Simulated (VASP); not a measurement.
System: ZrS2.

```xyz
3
Lattice="3.6794 0.0000 0.0000 -1.8397 3.1864 0.0000 0.0000 0.0000 7.2205" Properties=species:S:1:pos:R:3 pbc="T T T"
Zr    0.0000    0.0000    3.6102
S     0.0000    0.0000    1.2608
S     0.0000    0.0000    5.9596
```

Space group P6/mmm; a generated structure, not necessarily the stable one; not relaxed (largest force 0.4 eV/Å); computed pressure about −4 GPa in this cell.

Theory: Kohn-Sham DFT of a periodic cell, PBE, VASP PAW PBE potentials, recommended (VASP).

> Predict the valence pseudo-density and electron localisation function between the atoms.

Zr–S (2.35 Å): the density is about 0.62 e/Å³ at the midpoint; the ELF peaks at about 0.75 in the valence shell of S, 0.7 Å from its nucleus, and is about 0.35 at the midpoint.

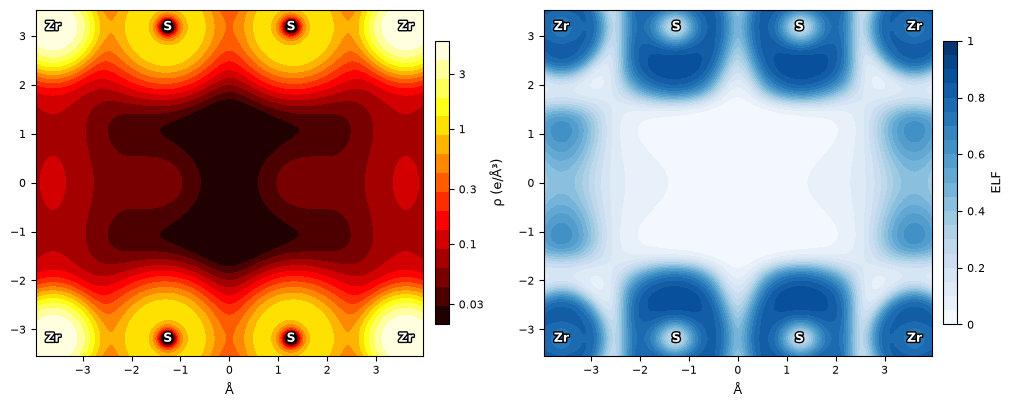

Computed valence pseudo-density and electron localisation function on the (110) plane of the conventional cell, in this order. 

The PBE single point behind this (3 atoms in its input) took 40 s on one MPI rank of Intel Xeon 6975P-C (Granite Rapids). The command was `mpirun -np 1 vasp_std > vasp.out`. The host was shared, so the time is rough.
